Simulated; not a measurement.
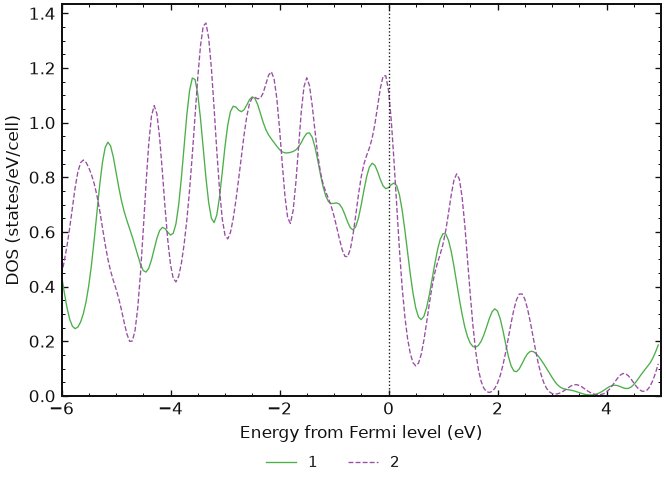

Densities of states of two runs on Be₂B, space group Fm-3m (No. 225), 3 atoms in the cell, each from its own Fermi level, built from the levels of each run's k mesh with Gaussians 0.4 eV wide, which blur the band edges.

Input of the base run:

```
crystal:
  lattice:
    - [0.0, 2.126055, 2.126055]
    - [2.126055, 0.0, 2.126055]
    - [2.126055, 2.126055, 0.0]
  atoms:
    - { symbol: Be, position: [0.25, 0.25, 0.25] }
    - { symbol: Be, position: [0.75, 0.75, 0.75] }
    - { symbol: B, position: [0.0, 0.0, 0.0] }
  symmetry: { tolerance: 0.0003 }
kpoints:
  mp_grid: { grid: [7, 7, 7], shift: [0, 0, 0] }
magnetization:
  spin_polarized: false
scf:
  occupations: { method: fermi_dirac }
hamiltonian:
  pseudopotentials: { kind: paw }
  xc: pbe
basis:
  ecutwfc: 420
output:
  forces: true
  stress: true
  eigenvalues: true
```

Launched with:
```bash
dft run input.yaml --threads 1 --pin off --max-ram 2560MiB --backend cpu --events-out ev --progress --plain --runs-dir out
```

The second run changes scf.initial_density.chi_scale from the default to 0.0 and kpoints.mp_grid.grid from [7, 7, 7] to [9, 9, 9].

Which curve is the changed run?

Curve 1. Both runs have no gap on their mesh. The finer mesh has more levels, so its curve is smoother. The free energy falls by 1.0 meV an atom.

On the base run: The structure was built from a prototype or by substitution, so it need not be a known phase.

Run times: of two timed runs behind this (inputs of 3 atoms), the shorter took 0.46 s of wall time and the longer 0.62 s, on one thread (processor not recorded). The program was a development build.
